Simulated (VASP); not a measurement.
System: MgZnO2, space group Cmmm, 4 atoms in the cell, shear (xy) strain +1.4%.

```
Mg O Zn
1.0
     2.99931    0.02055    0.00000
     0.02055    2.99931    0.00000
     0.00000    0.00000    4.23405
Mg O Zn
1 2 1
Direct
  0.00000 0.00000 0.00000
  0.00000 0.00000 0.50000
  0.50000 0.50000 0.00000
  0.50000 0.50000 0.50000
```

Level of theory: DFT, PBE, plane waves, PAW, 8×8×6 k mesh, 520 eV cutoff; code VASP.

What does the calculation give for the electronic structure?

There is a gap; over the k points computed it is 1.62 eV (indirect; the smallest direct gap is 2.92 eV). The upper group of valence states starts about 7.2 eV under the valence-band top, with a gap beneath it; it holds about 22 electrons a cell.

The cell is at 7 GPa in this functional.

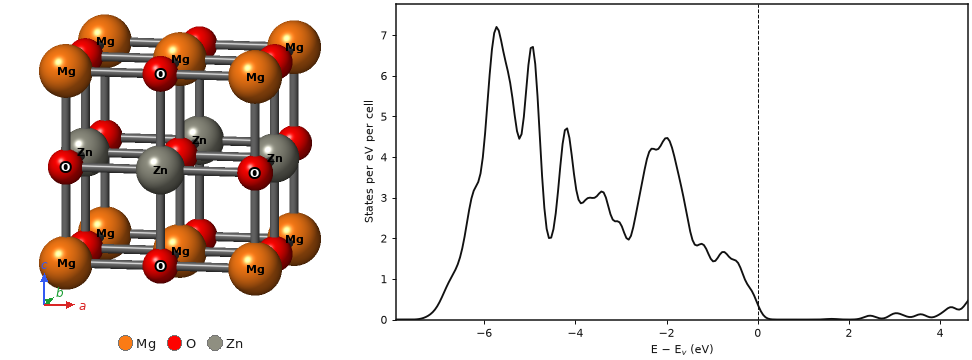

Density of states, beside the structure. Energies are counted from the top of the valence band. The curve is built from the levels of the k mesh with Gaussians 0.3 eV wide, which also blur the band edges.

Run time: the PBE single point behind this (4 atoms in its input) took 43 s of wall time on one MPI rank of Intel Xeon Platinum 8488C. Launch command: `mpirun -np 1 vasp_std`. The host was shared with other jobs, which can slow a run.
